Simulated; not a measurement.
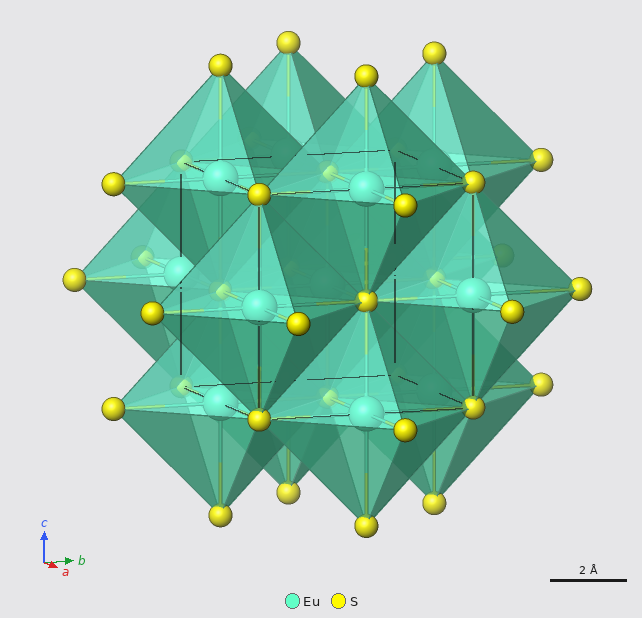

The structure above is drawn in polyhedral style and viewed slightly off an axis. One conventional unit cell is outlined, and atoms on its boundary appear in each equivalent place. A few atoms beyond the faces are included. Cell: a = 6.007 Å, b = 6.007 Å, c = 6.007 Å, α = 90.00°, β = 90.00°, γ = 90.00°.

Describe the arrangement of the atoms.

- The material is EuS.
- It belongs to space group Fm-3m (No. 225) and has a face-centred cubic lattice.
- It belongs to the family called rock salt (NaCl type).
- Cell content 4 Eu, 4 S; Z = 4.
- The polyhedra are EuS6 octahedra; they share corners and edges.
- Eu is linked to six S in an octahedral arrangement at about 3.0 Å. Each S has six Eu in an octahedral arrangement at about 3.0 Å.
- The bonds build a three-dimensional framework.

The structure comes from a structure type known for this compound. The cell was then strained or its atoms displaced on purpose. It was run through an electronic-structure code as a DFT input.

Run time: the r2SCAN single point behind this (2 atoms in its input) needed 14 s of wall time on 2 threads of Arm Neoverse V2, with a peak memory of 0.56 GiB. The host was shared, so the time is rough. The program was a development build.
